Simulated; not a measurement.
## CsPbCl3: single-point calculation

The run: single-point calculation of CsPbCl3 (Pm-3m, 5 atoms in the cell). Method and program: DFT r2SCAN, scalar-relativistic, plane waves, PAW, no spin polarisation.

Figures and captions count atoms from 1; the log counts them from 0 in places.

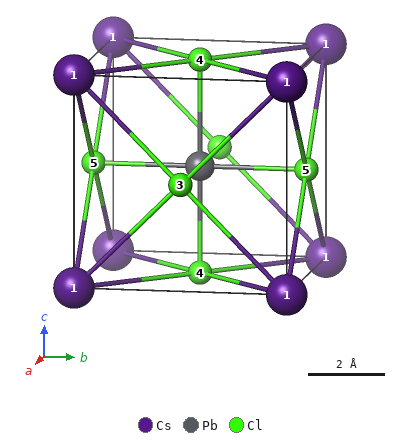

**Figure 1.** The structure as given in the input (ball-and-stick view of the cell of the calculation, seen slightly off an axis; atoms are numbered from 1 in the order of the input). An atom can appear more than once, as a periodic image.

## Summary

- outcome: converged
- space group (tolerance 0.01 Å): Pm-3m (221)
- electrons treated: 44
- free energy: −20866.1535 eV
- Fermi energy: 4.174 eV
- gap on the k-point mesh: 2.59 eV
- pressure: −0.75 GPa
- largest force (length of the vector): under 0.001 eV/Å
- hardware: 4 threads of Arm Neoverse V2, 24 GiB of memory available, shared host
- wall time: 5 s (CPU time 19 s)
- peak memory: 0.91 GiB

Spin–orbit coupling is left out, which matters for Pb.

## Input
```yaml
crystal:
  lattice:
    - [5.7356751395, 0.0, 0.0]
    - [0.0, 5.7356751395, 0.0]
    - [0.0, 0.0, 5.7356751395]
  atoms:
    - { symbol: Cs, position: [0.0, 0.0, 0.0] }
    - { symbol: Pb, position: [0.5, 0.5, 0.5] }
    - { symbol: Cl, position: [0.0, 0.5, 0.5] }
    - { symbol: Cl, position: [0.5, 0.5, 0.0] }
    - { symbol: Cl, position: [0.5, 0.0, 0.5] }
basis:
  ecutwfc: 500
  ecutrho_ratio: 4
kpoints:
  mp_grid: { grid: [6, 6, 6] }
hamiltonian:
  xc: r2scan
scf:
  occupations: { method: gaussian, width: 0.05 }
output:
  forces: true
  stress: true
  eigenvalues: true
  populations: true
  write_density: true
  write_potential: true
  elf: true
  volumetric_format: npy
```

Launched with:
```bash
dft run input.yaml --threads 4 --pin off --max-ram 7168MiB --backend cpu --events-out ev --progress --plain --runs-dir out
```

## What the program printed
```
Engine: dft, aarch64-unknown-linux-gnu
Pseudopotentials: kind: paw
Pseudopotential: Cs, paw, valence charge 9, recommended cutoff 500 eV (meta_gga), Cs.paw
Pseudopotential: Pb, paw, valence charge 14, recommended cutoff 500 eV (meta_gga), Pb.paw
Pseudopotential: Cl, paw, valence charge 7, recommended cutoff 500 eV (meta_gga), Cl.paw
Functional definition: r2SCAN
  parameter k0 = 0.174
  parameter k1 = 0.065
  parameter a1 = 4.9479
  exchange = r2scan_x(k0 = k0, k1 = k1, a1 = a1)
  correlation = r2scan_c
Crystal: 5 atoms, lattice volume = 188.692 Å³
Basis set: ecut = 500 eV, 4801 PW (Γ), exchange–correlation on 180×180×180 points (64 copies of the dense FFT grid, shifted against one another)
Bands: 27, of which v1, the nominal top of the filled ones, is band 22 counted from 1 (21 counted from 0)
Symmetry: 48 space group operations
Space group: Pm-3m (ITA 221), of the structure as read, at distance tolerance 5.7e-5 Å
k-points: 20 of 216
Non-local potential: Cs, projectors of the file, l = 0: 3, l = 1: 2, l = 2: 2, l = 3: 2
Non-local potential: Pb, projectors of the file, l = 0: 2, l = 1: 2, l = 2: 2, l = 3: 2
Non-local potential: Cl, projectors of the file, l = 0: 2, l = 1: 2, l = 2: 2
PAW form: soft (Blöchl's): semilocal exchange-correlation on the pseudo side does not see the compensation charge
PAW frozen core: Cs, regenerated for the run's functional (the file was generated under x = pbe(κ = 0.804, μ = 0.2195149727645171), c = pbe(β = 0.06672455060314922))
PAW frozen core: Pb, regenerated for the run's functional (the file was generated under x = pbe(κ = 0.804, μ = 0.2195149727645171), c = pbe(β = 0.06672455060314922))
PAW frozen core: Cl, regenerated for the run's functional (the file was generated under x = pbe(κ = 0.804, μ = 0.2195149727645171), c = pbe(β = 0.06672455060314922))
PAW one-centre angular grid: Cs, 302 points (default); XC on 160 Gauss nodes
PAW one-centre angular grid: Pb, 590 points (default); XC on 160 Gauss nodes
PAW one-centre angular grid: Cl, 302 points (default); XC on 160 Gauss nodes
Initial density: superposition of atomic densities (neutral atoms: chi_scale 0, normalization atom), corrected by the library's trained network
Initial wavefunctions: pseudopotential atomic-orbital guess
Functional: x = r2scan, c = r2scan; τ floored in thin density (d = 2e-4 eV/Å³)
SCF iter   1: F=—  HF=-20866.132729 eV  |F-HF|=—  |Δ(HF+E_count)|=         —  Δρ=4.40e-3  dr2=2.39e-2  dr2_τ=5.72e-3  ethr=1.77e-3  ⟨swp⟩=7.5  Hψ=2820  notcnv=0
preconditioner: auto → Resta (q_TF=auto, 2.140 Å⁻¹)  ε∞=2.6  [insulator: Δε(μ)=2.561 eV  Ē_g=13.860 eV  σ=0.050 eV  W_gap=1.00  n_scr=26 (ndim 8)  ℏωp=17.5 eV  f_vac=0.083  D(μ)=0.00/eV (n_scr^D=0)  ε∞_Penn≈2.6]
SCF iter   2: F=—  HF=-20866.154198 eV  |F-HF|=—  |Δ(HF+E_count)|=   2.15e-2  Δρ=1.95e-3  dr2=5.21e-3  dr2_τ=2.27e-4  ethr=5.44e-5  ⟨swp⟩=2.5  Hψ=1232  notcnv=0  defer=20
SCF iter   3: F=—  HF=-20866.153481 eV  |F-HF|=—  |Δ(HF+E_count)|=   7.17e-4  Δρ=4.95e-4  dr2=3.50e-4  dr2_τ=4.52e-5  ethr=1.18e-5  ⟨swp⟩=2.4  Hψ=842  notcnv=0  defer=20
SCF iter   4: F=—  HF=-20866.153504 eV  |F-HF|=—  |Δ(HF+E_count)|=   2.24e-5  Δρ=7.75e-5  dr2=1.04e-5  dr2_τ=1.09e-6  ethr=7.96e-7  ⟨swp⟩=2.1  Hψ=819  notcnv=0  defer=20
SCF iter   5: F=—  HF=-20866.153465 eV  |F-HF|=—  |Δ(HF+E_count)|=   3.90e-5  Δρ=1.75e-5  dr2=4.87e-7  dr2_τ=3.75e-8  ethr=2.35e-8  ⟨swp⟩=2.2  Hψ=968  notcnv=0  defer=20
SCF iter   6: F=-20866.153465 eV  HF=-20866.153465 eV  |F-HF|=3.55e-9  |Δ(HF+E_count)|=   4.93e-7  Δρ=2.79e-6  dr2=2.29e-8  dr2_τ=1.51e-9  ethr=2.27e-10  ⟨swp⟩=14.7  Hψ=4550  notcnv=0
SCF 1 converged in 6 iterations: F = -20866.153465 eV  dr2 = 2.29e-8
  greatest PAW one-centre occupation: 0.982 electrons in one spin orbital (limit 2), on the Pb atom at site 1 (counted from 0), in its partial waves of l = 2
```

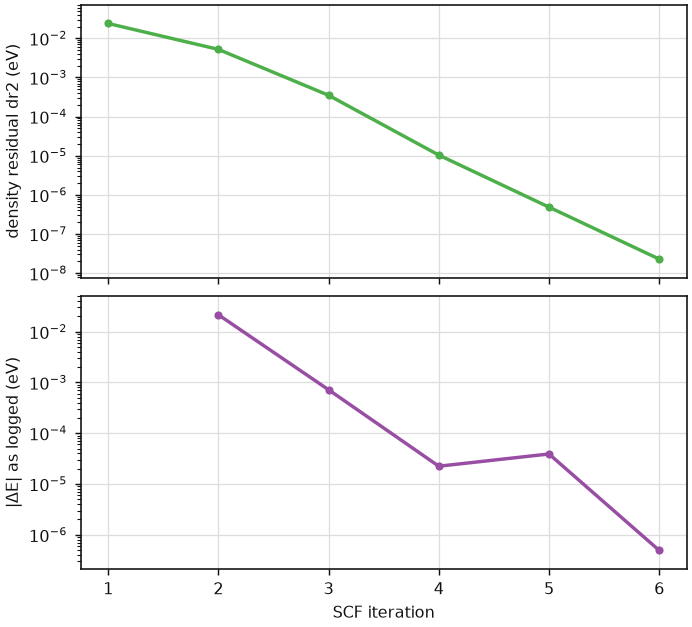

**Figure 2.** Convergence of the self-consistent field: density residual dr2 and size of the energy change against the SCF iteration. The residual falls at every step.

```
SCF converged after 6 iterations
Free energy (F): -20866.153465 eV
Harris-Foulkes:  -20866.153465 eV  (|F-HF|=3.55e-9)
Internal energy: -20866.153465 eV  (E = F + TS)
E sigma→0 (E₀):  -20866.153465 eV
Fermi energy:    4.173842 eV
--- Per-component energies (eV) ---
  E_band       = -285.988533
  E_kinetic    = 908.638746
  E_local      = -2747.401601  (includes V_loc(G=0)·N_el)
  E_nonlocal   = 464.904070
  E_hartree    = 1039.472866
  E_xc         = -683.984536
  E_vxc        = -688.305946  (∫ρ·V_xc dr)
  E_paw        = -17522.417764  (= ΣΔE_a)
  E_vpaw       = -341.963497  (= ΣTr[D̂ρ^β])
  E_aug_tail   = 0.000125  (compensation charges beyond the density's cutoff)
  E_vtau       = 39.193151  (kinetic-family band-sum trace: ∫τ·v_τ [+ j·A + Jᵃ·Aᵃ] dr)
  E_ewald      = -2325.971533
  E_core_change = 0.606161  (= ΣΔE_core)
  E_smearing   = -0.000000  (= −TS)
  E_closure    = -0.000000  (closes the sum)
  Σ components = -20866.153465   (vs F -20866.153465, Δ=0.00e0)
--- Forces (eV/Å), atoms counted from 1 ---
  atom   1  Cs    -0.00000000     0.00000000     0.00000000
  atom   2  Pb     0.00000000    -0.00000000     0.00000000
  atom   3  Cl     0.00000000     0.00000000     0.00000000
  atom   4  Cl     0.00000000    -0.00000000     0.00000000
  atom   5  Cl     0.00000000    -0.00000000     0.00000000
  max |Σ_I F_I| component: 4.01e-29 eV/Å
--- Stress (GPa, compression-positive) ---
       -0.752500      -0.000000       0.000000
       -0.000000      -0.752500       0.000000
       -0.000000      -0.000000      -0.752500
  P = ⅓ Tr σ = -0.7525 GPa (-7.525 kbar)
--- Band table (eV; the first three rows and the last of 20) ---
  k-point 0: bands = ["-18.7685", "-14.2533", "-14.2533", "-14.0823", "-14.0823", "-14.0823", "-12.3700", "-11.6687", "-11.6687", "-5.1995", "-5.1995", "-5.1995", "-3.5903", "-1.3094", "-1.3094", "-1.3094", "0.5842", "0.5842", "0.5842", "0.6651", "0.6651", "0.6651", "7.0342", "7.9968", "7.9968", "8.9524", "8.9524"]
  k-point 1: bands = ["-18.7681", "-14.2532", "-14.2334", "-14.0826", "-14.0826", "-14.0823", "-12.3418", "-11.7304", "-11.6683", "-5.1976", "-5.1959", "-5.1959", "-3.8853", "-1.2907", "-1.2907", "-0.7894", "0.5605", "0.5624", "0.5624", "0.6425", "0.6425", "0.6722", "7.2649", "8.1602", "8.1767", "8.7245", "8.8900"]
  k-point 2: bands = ["-18.7674", "-14.2532", "-14.1927", "-14.0831", "-14.0831", "-14.0823", "-12.2552", "-11.8851", "-11.6675", "-5.1937", "-5.1886", "-5.1886", "-4.2875", "-1.2518", "-1.2518", "-0.0571", "0.5142", "0.5144", "0.5144", "0.6006", "0.6006", "0.9372", "7.1191", "8.0374", "8.5907", "8.6938", "8.7644"]
  k-point 19: bands = ["-18.7646", "-14.1208", "-14.1208", "-14.0844", "-14.0844", "-14.0844", "-12.0180", "-12.0180", "-12.0180", "-5.7355", "-5.2402", "-5.2402", "-5.2402", "0.0425", "0.0425", "0.0425", "0.4016", "0.4016", "0.9689", "0.9689", "0.9689", "2.8788", "5.4700", "5.4700", "5.4700", "8.8933", "9.2679"]
--- Löwdin populations: 5 sites ---
  site symbol       q [e]
     0     Cs      8.1818
     1     Pb     13.1754
     2     Cl      7.5057
     3     Cl      7.5057
     4     Cl      7.5057
  spilling = 0.002857 (of n_electrons = 44.000000)
```

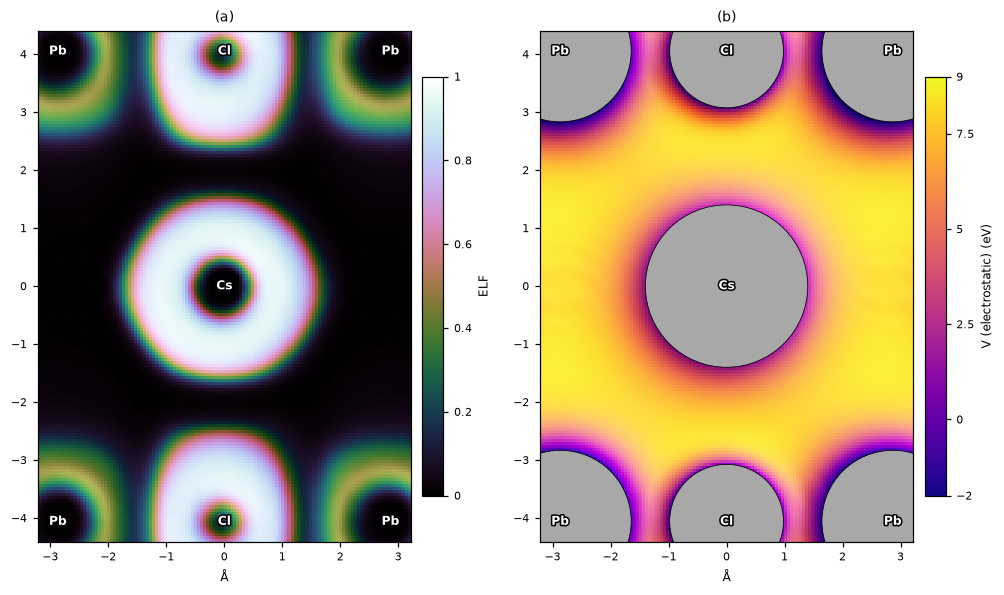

**Figure 3.** (a) ELF; (b) electrostatic potential energy of an electron on the (011) plane of the conventional cell. Grey discs, where drawn, cover atomic cores. Atoms in the plane: Cs, Pb and Cl. Pb–Cl (2.87 Å): the ELF peaks at about 0.85 in the valence shell of Cl, 0.8 Å from its nucleus, and drops to about 0.15 between the two atoms. The strong features right at Cs lie inside the PAW spheres (semicore, d or f shells) and say nothing about bonding. Outside the cores the potential energy rises away from the atoms and is highest about 2.2 Å from the nearest atoms; outside the discs it spans about 10 eV, and its zero is arbitrary. The fields are those of the smooth PAW valence density.

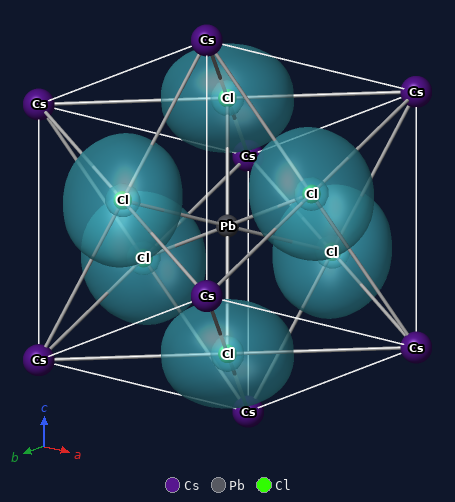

**Figure 4.** Isosurface of the electron localisation function at 0.65 (cyan), seen at an oblique angle. Only the valence region is drawn (cores and ρ < 0.01 e/Å³ removed). Sticks mark near contacts. The outline is the cell set on symmetry axes. Values along some short contacts: Pb–Cl (2.87 Å): the ELF peaks at about 0.85 in the valence shell of Cl, 0.8 Å from its nucleus, and drops to about 0.15 between the two atoms. Cs–Cl (4.06 Å): the ELF is about 0 at the midpoint, which marks a largely ionic contact.
